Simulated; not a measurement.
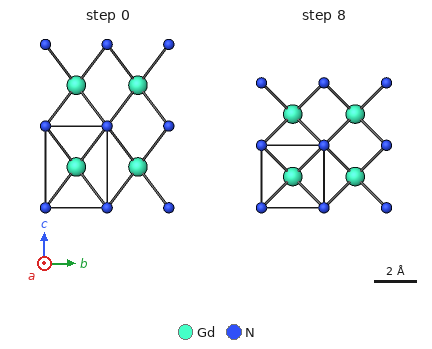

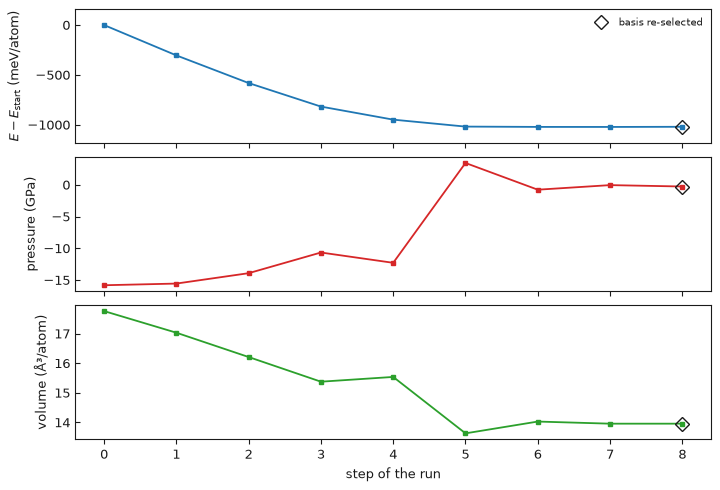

First and last geometry of a relaxation of a crystal of GdN (a generated structure, set up in P4/mmm) (coarse preliminary run), with the history of the run. The picture is a ball-and-stick view of the cell of the calculation, repeated 1 × 2 × 2 with one cell outlined, seen along the a axis.

Theory: DFT PBE, scalar-relativistic, plane waves, PAW.

Input file:
```yaml
crystal:
  lattice:
    - [2.99294454, 0.0, 0.0]
    - [0.0, 2.99294454, 0.0]
    - [0.0, 0.0, 3.96586547]
  atoms:
    - { symbol: Gd, position: [0.5, 0.5, 0.5], spin: 7.0 }
    - { symbol: "N", position: [0.0, 0.0, 0.0] }
basis:
  ecutwfc: 420
kpoints:
  mp_grid: { grid: [6, 6, 4] }
hamiltonian:
  xc: pbe
scf:
  occupations: { method: gaussian, width: 0.1 }
  lower_state_search: "off"
output:
  forces: true
  stress: true
  eigenvalues: true
  populations: true
magnetization:
  spin_polarized: true
relax:
  adjacent_minimum: "off"
  f_tol: 0.04
  max_steps: 70
  cell: { stress_tol: 0.4 }
```

Launched with:
```bash
dft run input.yaml --threads 1 --pin off --max-ram 2560MiB --backend cpu --events-out ev --progress --plain --runs-dir out
```

### What do the curves and the structures tell?

It converged. After 7 accepted moves (8 points after the start) the energy has fallen by 1020 meV per atom. All forces vanish by symmetry, so only the cell relaxes. Pressure: −15.81 GPa at the start and −0.26 GPa at the end. The SCF was repeated once at an unchanged geometry on a basis and grid sized afresh for the cell, which shifted the energy by 1.5 meV per atom at most. The atoms keep their places relative to the cell (all moves are under 0.005 Å). The drawn cell changes as follows: a = b 2.993 → 3.034 Å (+1.4 %), c 3.966 → 3.032 Å (−23.5 %); the volume changes by −21.4 %. Among the contacts that change: Gd1–Gd1 3.966 → 3.032 Å, Gd1–N2 2.900 → 2.627 Å, Gd1–Gd1 (another image) 2.993 → 3.034 Å. The space group (tolerance 0.01 Å) goes from P4/mmm (No. 123) to Pm-3m (No. 221).

```tsv
step	E − E(0), meV/atom	pressure, GPa	volume, Å³/atom	note
0	0.00	-15.81	17.763	
1	-304.02	-15.54	17.032	
2	-581.28	-13.91	16.210	
3	-817.06	-10.65	15.377	
4	-948.00	-12.28	15.538	
5	-1017.69	3.44	13.632	
6	-1020.86	-0.76	14.031	
7	-1021.22	-0.04	13.959	
8	-1019.71	-0.26	13.959	same geometry, new basis
```

Limits of the set-up: the k-point mesh may be coarse for a cell with partly filled bands.

Timing: the PBE cell relaxation behind this (2 atoms in its input) took 80 s (wall time) on one thread of AMD EPYC (Zen 3), with a peak memory of 0.35 GiB. The host was shared, so the time is rough. The program was a development build.
